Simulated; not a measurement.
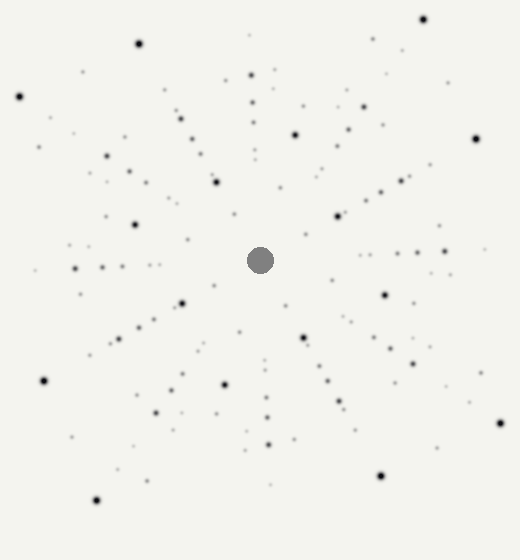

Simulated back-reflection Laue pattern (white X-rays, 0.45 to 2.2 Å, flat plate covering ±45° about the beam, kinematic intensities, seen from the source).

> Which symmetry elements lie along the beam?

4mm: a fourfold axis with mirror lines.

The crystal is Si, space group Pm-3n (No. 223), a = 5.13 Å. Structure: the input geometry of an electronic-structure calculation (not necessarily at equilibrium); the starting structure was generated, so it need not be a known form of this composition.

> Which direction points towards the source?

[001] or one equivalent to it by a rotation of the Laue group. In Laue class m-3m no other family of directions with a member of indices 0 and ±1 has this symmetry.

Cost: the calculation behind this (8 atoms in its input) took 1 s (wall time) on 4 threads of Arm Neoverse V1, with a peak memory of 0.41 GiB. The host was shared, so the time is rough. The program was a development build.
